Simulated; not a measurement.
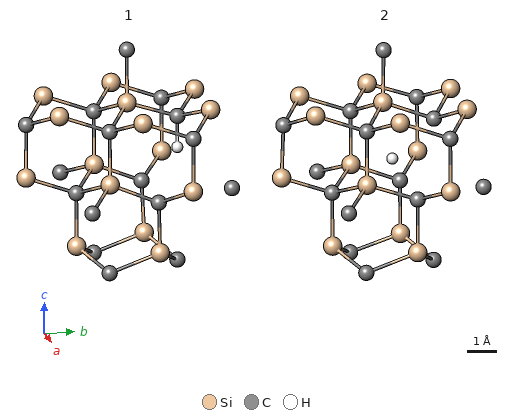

Two geometries of a defect cell of composition Si$_{47}$C$_{48}$H (cell charge −1), drawn at one scale. One is the start of a relaxation, the other its converged end. A ball-and-stick model of the atoms within 4.2 Å of the atom that moves most (axes of the cell of the calculation (origin shifted)), seen slightly off an axis.

Level of theory: DFT, PBEsol, PAW, plane waves. Set-up: plane-wave cutoff 420 eV; k-point mesh 1 × 1 × 1; mesh shifted by (0.25, 0.25, 0.25); collinear spin; atoms relaxed in a fixed cell; force threshold 0.03 eV/Å; at most 80 steps.

Q: Which one is relaxed?

A: Structure 1 is the relaxed one. After 10 geometry steps the energy has fallen by 5.499 eV per cell of the calculation. The largest force component goes from 2.5 to 0.017 eV/Å. The atom that moves furthest is the H atom (1.49 Å along [0 3 1]). Largest moves by element: H 1.49 Å, C 0.17 Å, Si 0.06 Å. The lattice vectors keep their values. Some distances before and after: H–Si 1.950 → 3.178 Å, C–H 2.001 → 1.110 Å, C–Si 1.902 → 1.831 Å, C–Si 1.926 → 1.864 Å. New near contacts form: C–H (2.00 → 1.11 Å). Bond angles that change, for instance: Si–C–Si 108.0° → 113.7°, Si–C–Si 108.9° → 114.1°, C–Si–C 110.2° → 105.2°. The program noted that the starting moments weren't kept. The run took roughly 25 core-minutes on a shared host.

Limits of the set-up: the cell is charged, on a uniform background, and energies carry no finite-size correction.
